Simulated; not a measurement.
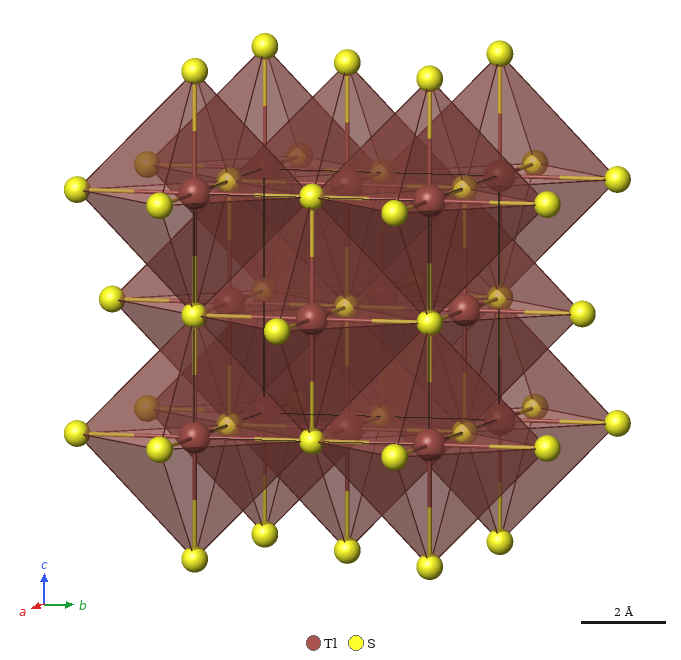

Polyhedral drawing of the structure, looking slightly off an axis. The conventional unit cell is drawn as a box. Some neighbours outside the box are added.

TlS, rock salt (NaCl type), space group Fm-3m (No. 225), a = 5.857 Å, b = 5.857 Å, c = 5.857 Å, α = 90.00°, β = 90.00°, γ = 90.00°. Its origin is a structure type filled with these elements by a generator (whether the compound takes this form wasn't checked). Earlier steps of the study may have refined or changed the cell and positions. It went into a calculation with the program.

This one geometry was computed with an electronic-structure code (DFT, plane waves, PAW) at three levels of theory: PBE, r2SCAN and PBE with spin-orbit coupling.

**Which level gives the highest pressure at this volume, and what does that say about its equilibrium volume?**

Highest: PBE (0.0 GPa) and PBE with spin-orbit coupling (-0.5 GPa), which points to the largest equilibrium volume. Lowest, with the smallest volume: r2SCAN (-1.6 GPa). Levels within 0.5 GPa of each other can't be told apart.

**How does the band gap change with the level of theory?**

All levels give a metal.

**Collect the results in a table.**

| level | cutoff (eV) | k-mesh of the run's cell | gap (eV) | pressure (GPa) |
| --- | --- | --- | --- | --- |
| PBE | 420 | 16×16×16 | metal | 0.0 |
| r2SCAN | 500 | 16×16×16 | metal | -1.6 |
| PBE with spin-orbit coupling | 420 | 16×16×16 | metal | -0.5 |

Gaps are taken on the k-mesh, the band path or extra points of each run.

Wall time of the runs with 2 atoms in the input: PBE single point, 19 s; PBE single point with spin-orbit coupling, 26 s; r2SCAN single point, 28 s. They ran on one thread of Intel Xeon Platinum 8559C (Emerald Rapids). Launch command: `dft run input.yaml --threads 1 --pin off --max-ram 2048MiB --backend cpu --events-out ev --progress --plain --runs-dir out`. The times give a sense of scale, and aren't a controlled comparison. The hosts were shared with other jobs. The program was a development build.
